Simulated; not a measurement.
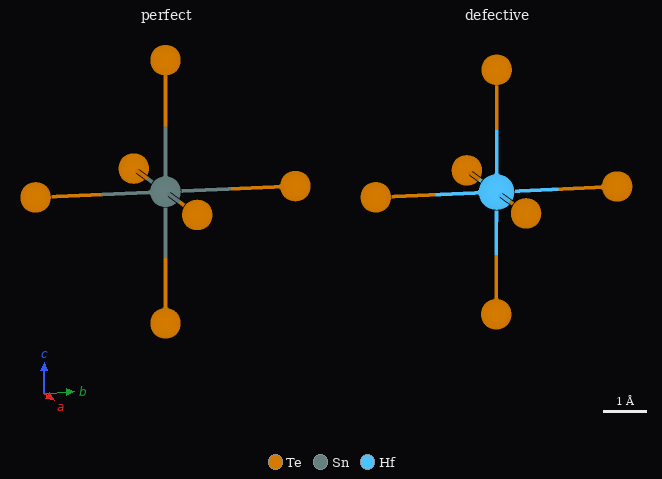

Left: perfect SnTe. Right: the same region with one point defect, after relaxing the atoms in a supercell of 64 sites. A ball-and-stick model of the atoms within 3.3 Å of one point, seen slightly off an axis.

Theory: DFT, PBEsol, PAW, plane waves. Settings: plane-wave cutoff 420 eV; k-point mesh 1 × 1 × 1; mesh shifted by (0.25, 0.25, 0.25); no spin polarisation. Fermi-Dirac smearing of 0.01 eV. A uniform background neutralises the charged cell. The axes drawn are those of the host's conventional cell.

Q: What kind of defect was made?

A: A tin atom is replaced by hafnium.

The charge state of the cell is +2.

Q: How does the lattice respond?

A: In the host the Sn atom has 6 Te at 3.14 Å; the Hf atom ends with 6 Te at 2.92 Å. Of the host's atoms, a tellurium atom moves furthest from its site, by 0.23 Å.

Limits of the set-up: the cell is charged, on a uniform background, and energies carry no finite-size correction.

Cost: the PBEsol relaxation behind this (64 atoms in its input) took 6.1 s of wall time on one NVIDIA GB200 GPU, with 8 threads of Arm Neoverse V2. The machine was shared, and the program was a development build.
